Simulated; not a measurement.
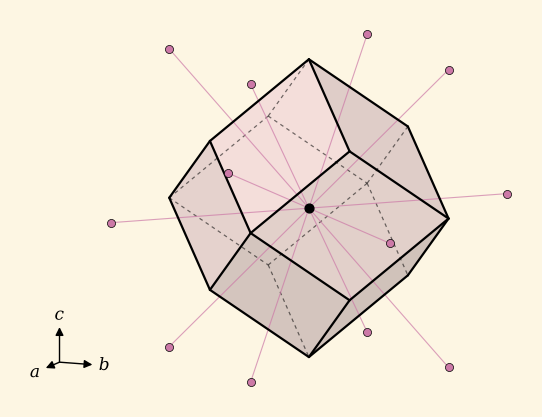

The Wigner–Seitz cell of the crystal's lattice, with lines to the lattice points that define its faces. Crystal: TiP, the input geometry of an electronic-structure calculation (not necessarily at equilibrium); the starting structure was generated, so it need not be a known form of this composition. Symmetry computed with spglib at a tolerance of 0.002 Å; standard conventional cell.

a = 5.488 Å, b = 5.488 Å, c = 5.488 Å, α = 90.00°, β = 90.00°, γ = 90.00°; space group No. 216, F-43m.

Which of Fedorov's five parallelohedra is it?

A rhombic dodecahedron: 12 faces (12 with 4 edges), 24 edges, 14 vertices. Its volume is that of the primitive cell, 41.3 Å³.

Which lattice vectors do the faces bisect?

```csv
example,length (Å),faces,edges of each,area (Å²)
1/2 a + 1/2 b,3.88,12,4,5.3
```

Timing: the PBEsol single point behind this (2 atoms in its input) took 4.4 s of wall time on 4 threads (processor not recorded). The program was a development build.
